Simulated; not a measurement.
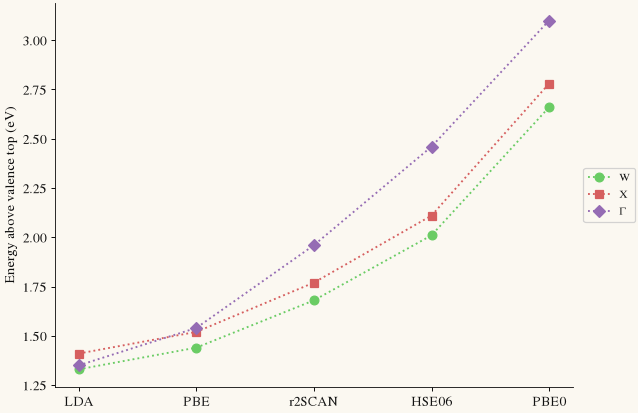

Lowest conduction level at each named k point, counted from the valence-band top at W, by several methods on one cell of zincblende LaAs, space group F-43m, 2 atoms in the primitive cell, relaxed with r2SCAN; cubic a = 6.800 Å. All runs are without spin-orbit coupling and carry no moments.

> Does HSE06 shift these levels rigidly from PBE?

The shifts are +0.57 eV at W, +0.59 eV at X and +0.92 eV at Γ, and at points that aren't plotted +1.37 eV (L) and +0.60 eV (U): over the named points that both runs hold, a spread of 0.80 eV on a mean of 0.81 eV, so one shift doesn't describe them.

> How do the methods rank at W?

From low to high: LDA 1.33, PBE 1.44, r2SCAN 1.68, HSE06 2.01, PBE0 2.66 eV.

| method | program | W (eV) | X (eV) | Γ (eV) |
| --- | --- | --- | --- | --- |
| LDA | unnamed code | 1.33 | 1.41 | 1.35 |
| PBE | unnamed code | 1.44 | 1.52 | 1.54 |
| r2SCAN | unnamed code | 1.68 | 1.77 | 1.96 |
| HSE06 | unnamed code | 2.01 | 2.11 | 2.46 |
| PBE0 | unnamed code | 2.66 | 2.78 | 3.10 |

Settings. LDA: built-in PAW set, 6×6×6 k mesh, 420 eV cutoff, fixed occupations. PBE: built-in PAW set, 6×6×6 k mesh, 420 eV cutoff, Fermi-Dirac smearing of 0.02 eV. r2SCAN: built-in PAW set, 6×6×6 k mesh, 500 eV cutoff, fixed occupations. HSE06: built-in PAW set, 4×4×4 k mesh, 420 eV cutoff, fixed occupations. PBE0: built-in PAW set, 4×4×4 k mesh, 420 eV cutoff, fixed occupations.

These are five of the 7 methods that were run on this cell. Spin-orbit coupling is left out, which matters for La and As. The usual form of LaAs is rocksalt. LDA, r2SCAN, HSE06 and PBE0: the PAW data sets were made with another functional. LDA, PBE and r2SCAN: semilocal functionals put the empty 4f levels of La too low. LDA, GGA and most meta-GGA functionals understate gaps. HSE06 and PBE0: the k mesh is thin for exact exchange.

Wall time of the runs with 2 atoms in the input: PBE single point, 1.6 s on 4 threads; LDA single point, 2.2 s on 2 threads; r2SCAN single point, 3.3 s on 4 threads; HSE06 single point, 29 s on 4 threads; PBE0 single point, 50 s on 2 threads. They ran on Arm Neoverse V1. Launch command of the longest: `dft run input.yaml --threads 2 --pin off --max-ram 2211MiB --backend cpu --events-out ev --progress --plain --runs-dir out`. Each time covers all that its run computed. The hosts were shared with other jobs. The program was a development build.
